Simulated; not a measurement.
System: ZrTiO₄, space group P-4m2 (No. 115) (cell built by us, not taken from a database).

Structure:
```
CELL_PARAMETERS angstrom
3.47897 0.00000 0.00000
0.00000 3.47897 0.00000
0.00000 0.00000 5.15172
ATOMIC_POSITIONS crystal
Zr 0.00000 0.00000 0.00000
Ti 0.50000 0.50000 0.50000
O 0.50000 0.00000 0.32793
O 0.50000 0.00000 0.80396
O 0.00000 0.50000 0.67207
O 0.00000 0.50000 0.19604
```

Computed with an electronic-structure code: Born effective charges by linear response at the zone centre, in units of the proton charge, Cartesian axes of the given cell; DFT, PBEsol, plane waves, PAW. Level: PBEsol, no spin polarisation.

| setting | value |
| --- | --- |
| periodic directions | 3 |
| potentials | PAW |
| wave cutoff | 420 eV |
| k mesh | 6×6×4 |

Predict the mean Born effective charge of each atom. The cases: Zr; Ti; O 1; O 2; O 3; O 4.

The largest in size is that of Ti, 5.82 e, and the charges add up to 0.00 e. Ti is the most anisotropic: its diagonal components run from 3.87 to 6.79 e. The Born charge xx, in e, is 5.646 for Zr, 6.789 for Ti, −1.784 for O 1, −3.986 for O 2, −4.579 for O 3 and −2.085 for O 4. The Born charge zz, in e, is 5.241 for Zr, 3.872 for Ti, −2.090 for O 1, −2.466 for O 2, −2.090 for O 3 and −2.466 for O 4.

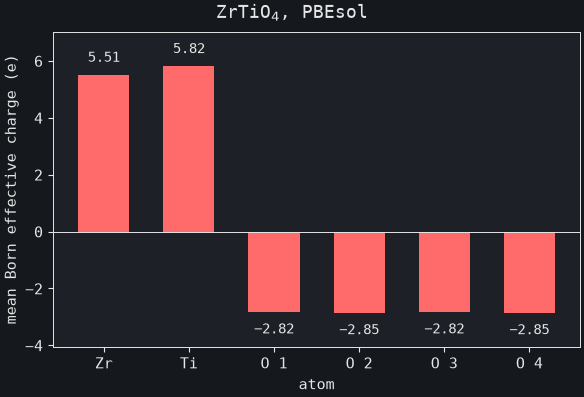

Cost: the PBEsol phonon run behind this took 58 s of wall time on 4 threads of Intel Xeon Platinum 8259CL (Skylake/Cascade Lake), with a peak memory of 1 GiB. Command: `dft run input.yaml --threads 4 --pin off --max-ram 6451MiB --backend cpu --events-out ev --progress --plain --runs-dir out`. The host was shared, so the time is rough. The program was a development build.
